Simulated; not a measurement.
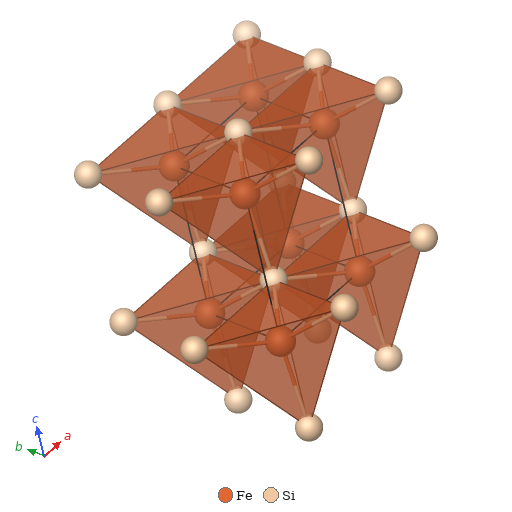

System: FeSi, space group F-43m (No. 216) (cell built by us, not taken from a database). The picture shows the cell.

Structure:
```yaml
crystal:
  lattice:
    - [0.00000, 2.58770, 2.58770]
    - [2.58770, 0.00000, 2.58770]
    - [2.58770, 2.58770, 0.00000]
  atoms:
    - { symbol: Fe, position: [0.00000, 0.00000, 0.00000] }
    - { symbol: Si, position: [0.25000, 0.25000, 0.25000] }
```

Input of one of the runs behind the figure:
```
crystal:
  lattice:
    - [0.0, 2.5876982554, 2.5876982554]
    - [2.5876982554, 0.0, 2.5876982554]
    - [2.5876982554, 2.5876982554, 0.0]
  atoms:
    - { symbol: Fe, position: [0.0, 0.0, 0.0], spin: 3.0 }
    - { symbol: Si, position: [0.25, 0.25, 0.25] }
basis:
  ecutwfc: 420
kpoints:
  mp_grid: { grid: [14, 14, 14] }
hamiltonian:
  xc: pbe
scf:
  occupations: { method: gaussian, width: 0.1 }
  lower_state_search: "off"
output:
  forces: true
  stress: true
  eigenvalues: true
  populations: true
magnetization:
  spin_polarized: true
relax:
  adjacent_minimum: "off"
  f_tol: 0.01
  max_steps: 60
  cell: { stress_tol: 0.05 }
```

Launched with:
```bash
dft run input.yaml --threads 1 --pin off --max-ram 2560MiB --backend cpu --events-out ev --progress --plain --runs-dir out
```

How it was computed, with an electronic-structure code: several magnetic starts of one crystal ranked with cell and atoms relaxed in each order, signs over the magnetic atoms (u up, d down); plane-wave DFT of a periodic cell. Level: PBE.

- cell charge: 0 e
- exact exchange fraction: 0
- dispersion correction: none
- potentials: PAW default
- wave cutoff: 420 eV
- k mesh: 14x14x14
- k shift: none
- occupation rule: Gaussian
- occupation width: 0.1 eV

Predict the energy above the lowest of each magnetic start. The cases: non-magnetic; ferromagnetic.

Among these starts the lowest is ferromagnetic; non-magnetic is 9.785 meV/atom higher.

```csv
magnetic start,energy above the lowest (meV/atom),largest site moment (μB),final order
non-magnetic,9.785,0.000,non-magnetic
ferromagnetic,0.000,1.214,ferromagnetic
```

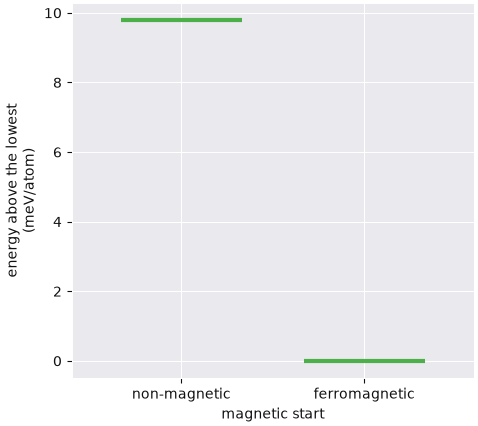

Cost: of two timed runs behind this (PBE cell relaxation; inputs of 2 atoms), the shorter took 59 s of wall time and the longer 77 s, on one thread of Intel Xeon at 2.5 GHz (Skylake/Cascade Lake). The hosts were shared, and the program was a development build.
